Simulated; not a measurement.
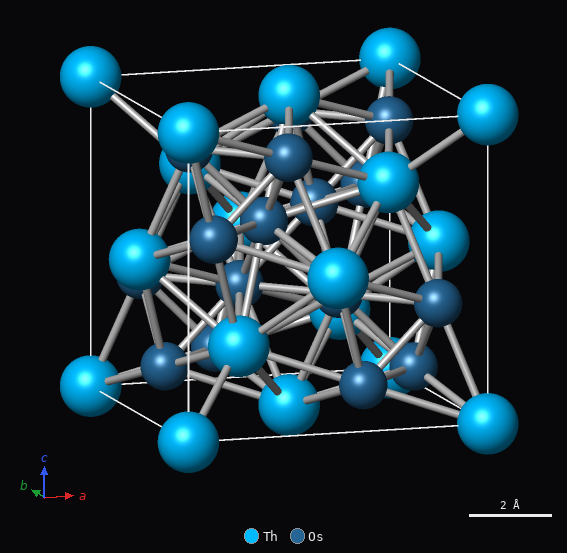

Drawn in the ball-and-stick manner and seen slightly off an axis. One conventional unit cell is framed, with atoms on its boundary repeated.

ThOs$_{2}$, cubic Laves phase (C15, MgCu₂ type), space group Fd-3m (No. 227), a = 7.723 Å, b = 7.723 Å, c = 7.723 Å, α = 90.00°, β = 90.00°, γ = 90.00°. Starting structure: a structure type known for this compound. Earlier steps of the study may have refined or changed the cell and positions. It went into a calculation with the program.

This one geometry was computed with an electronic-structure code (DFT, plane waves, PAW) at five levels of theory: LDA, PBE, r2SCAN, PBE with spin-orbit coupling and PBEsol.

Question: Which level gives the highest pressure at this volume, and what does that say about its equilibrium volume?

Answer: Highest: PBE with spin-orbit coupling (0.6 GPa), which points to the largest equilibrium volume. Lowest, with the smallest volume: LDA (-10.7 GPa). Levels within 0.5 GPa of each other can't be told apart.

Question: How does the band gap change with the level of theory?

Answer: All levels give a metal.

Question: Collect the results in a table.

Answer:
| level | cutoff (eV) | k-mesh of the run's cell | gap (eV) | pressure (GPa) |
| --- | --- | --- | --- | --- |
| LDA | 420 | 8×8×8 | metal | -10.7 |
| PBE | 420 | 8×8×8 | metal | 0.0 |
| r2SCAN | 500 | 8×8×8 | metal | -2.5 |
| PBE with spin-orbit coupling | 420 | 8×8×8 | metal | 0.6 |
| PBEsol | 420 | 8×8×8 | metal | -7.2 |

Gaps are taken on the k-mesh, the band path or extra points of each run.

Wall time of the runs with 6 atoms in the input: PBE single point, 3.2 s; LDA single point, 3.9 s; PBEsol single point, 4.1 s; r2SCAN single point, 10 s; PBE single point with spin-orbit coupling, 47 s. They ran on 4 threads of Arm Neoverse V1. Launch command: `dft run input.yaml --threads 4 --pin off --max-ram 8192MiB --backend cpu --events-out ev --progress --plain --runs-dir out`. Each time covers all that its run computed. The hosts were shared, and the program was a development build.
